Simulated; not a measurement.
Consider BaCeO3.

```
Ba Ce O
1.0
    -4.42777    4.42777    4.42777
     4.42777   -4.42777    4.42777
     4.42777    4.42777   -4.42777
Ba Ce O
4 4 12
Direct
  0.00000 0.50000 0.50000
  0.50000 0.00000 0.50000
  0.50000 0.50000 0.00000
  0.00000 0.00000 0.00000
  0.50000 0.50000 0.50000
  0.00000 0.00000 0.50000
  0.00000 0.50000 0.00000
  0.50000 0.00000 0.00000
  0.50000 0.75000 0.75000
  0.00000 0.25000 0.75000
  0.00000 0.75000 0.25000
  0.50000 0.25000 0.25000
  0.75000 0.75000 0.50000
  0.25000 0.25000 0.50000
  0.25000 0.75000 0.00000
  0.75000 0.25000 0.00000
  0.75000 0.50000 0.75000
  0.25000 0.00000 0.75000
  0.25000 0.50000 0.25000
  0.75000 0.00000 0.25000
```

Space group Pm-3m; a generated structure, not necessarily the stable one; built by placing these elements on a known structure type; computed without spin polarisation; Hubbard U of 5 eV on Ce f only.

Computed with DFT PBEsol+U, scalar-relativistic, plane waves, PAW.

### What can the converged valence pseudo-density and electron localisation function tell about the bonding?

Ce–O (2.21 Å): ρ is about 0.72 e/Å³ halfway; the ELF peaks at about 0.80 in the valence shell of O, 0.6 Å from its nucleus, and drops to about 0.25 between the two atoms; no shared electron pair shows on this line.
Ba–O (3.13 Å): ρ at the midpoint is about 0.11 e/Å³; the ELF is about 0.05 at the midpoint (an ionic contact with no shared pair).

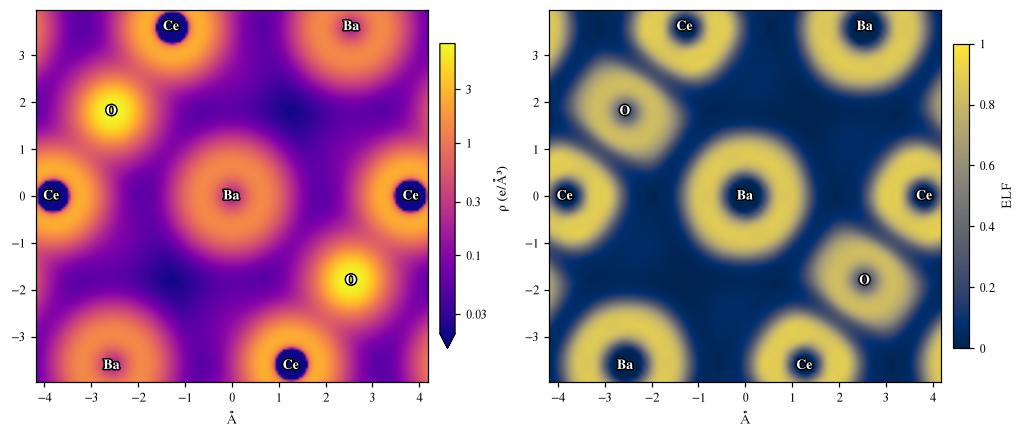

Computed valence pseudo-density and electron localisation function on the (100) plane of the calculation cell, in this order. 

In a PAW calculation such maps are meaningful between the atoms, not at the nuclei.

Run time: the PBEsol+U single point behind this (20 atoms in its input) took 5.6 s (wall time) on 8 threads of Arm Neoverse V1, with a peak memory of 0.85 GiB. Launch command: `dft run input.yaml --threads 8 --pin off --max-ram 14336MiB --backend cpu --events-out ev --progress --plain --runs-dir out`. The host was shared, and the program was a development build.
